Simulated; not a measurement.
System: TiO, space group F-43m (No. 216) (cell built by us, not taken from a database).

Starting cell:
```
CELL_PARAMETERS angstrom
0.00000 2.28977 2.28977
2.28977 0.00000 2.28977
2.28977 2.28977 0.00000
ATOMIC_POSITIONS crystal
Ti 0.00000 0.00000 0.00000
O 0.25000 0.25000 0.25000
```

Input of one of the runs behind the figure:
```
crystal:
  lattice:
    - [0.0, 2.2897694903, 2.2897694903]
    - [2.2897694903, 0.0, 2.2897694903]
    - [2.2897694903, 2.2897694903, 0.0]
  atoms:
    - { symbol: Ti, position: [0.0, 0.0, 0.0], spin: 2.5 }
    - { symbol: O, position: [0.25, 0.25, 0.25] }
basis:
  ecutwfc: 500
kpoints:
  mp_grid: { grid: [16, 16, 16] }
hamiltonian:
  xc: r2scan
scf:
  occupations: { method: gaussian, width: 0.1 }
  lower_state_search: "off"
output:
  forces: true
  stress: true
  eigenvalues: true
  populations: true
magnetization:
  spin_polarized: true
```

Run as:
```bash
dft run input.yaml --threads 1 --pin off --max-ram 2560MiB --backend cpu --events-out ev --progress --plain --runs-dir out
```

Method: several magnetic starts of one crystal ranked at fixed atoms, signs over the magnetic atoms (u up, d down); plane-wave DFT of a periodic cell. Level: r2SCAN.

cell charge 0 e; exact exchange fraction 0; dispersion correction none; potentials PAW default; wave cutoff 500 eV; k mesh 16x16x16; occupation rule Gaussian; occupation width 0.1 eV.

Predict the energy above the lowest of each magnetic start. The cases: non-magnetic; parallel large.

Among these starts the lowest is parallel large; non-magnetic is 2.579 meV/atom higher. The largest site moment, in μB, is 0.00 for non-magnetic and 0.22 for parallel large. The final order is non-magnetic for non-magnetic and ferromagnetic for parallel large.

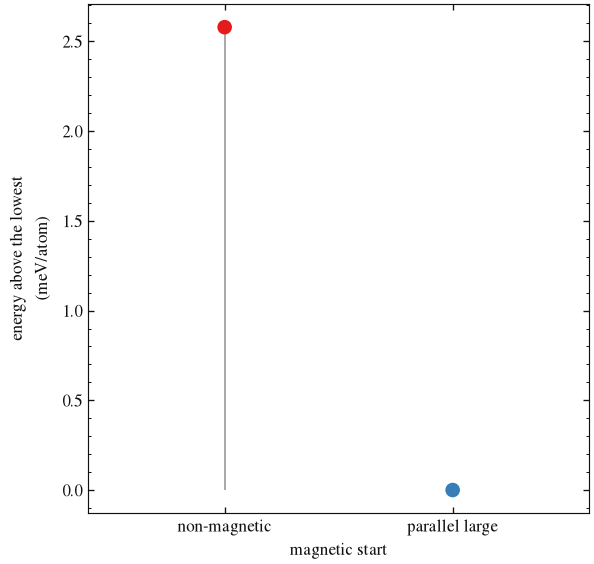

Note: not tested for a lower state; the state may not be the lowest.

Of two timed runs behind this (r2SCAN single point; inputs of 2 atoms), the shorter needed 7.5 s of wall time and the longer 46 s, on one thread of Arm Neoverse V2. The hosts were shared, so the times are rough. The program was a development build.
